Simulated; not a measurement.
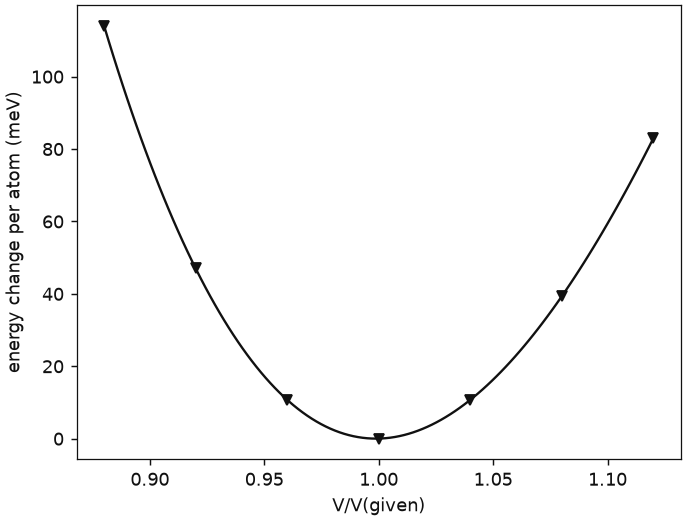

The figure shows the energy change per atom against V/V(given).

Computed with an electronic-structure code: plane-wave DFT, scalar-relativistic PAW made under PBE with cores redone for the functional, no dispersion; the given relaxed cell is scaled uniformly, energy at zero smearing counts from the unscaled cell, pressure at the given Fermi-Dirac smearing is positive in compression. Level: BLYP, no spin polarisation.

Question: For which of these solids was it computed?
A. Zr, P6_3/mmc (No. 194), 24.2 Å³/atom
B. Cd, Pm-3m (No. 221), 30.8 Å³/atom
C. K, Fd-3m (No. 227), 131.0 Å³/atom

Answer: A, Zr: energy change per atom from 0 meV to 114 meV, V0 24.15 Å³/atom, B0 88.8 GPa. The others give: K, energy change per atom from −0.08 meV to 9.25 meV, V0 133.9 Å³/atom, B0 0.941 GPa; Cd, energy change per atom from 0.00 meV to 30.59 meV, V0 30.86 Å³/atom, B0 15 GPa.

Time and hardware: 21 timed runs behind this (BLYP equation of state) took 0.69 to 2.5 s of wall time each (median 1.4 s), on 2 to 4 threads (processor not recorded). The program was a development build.
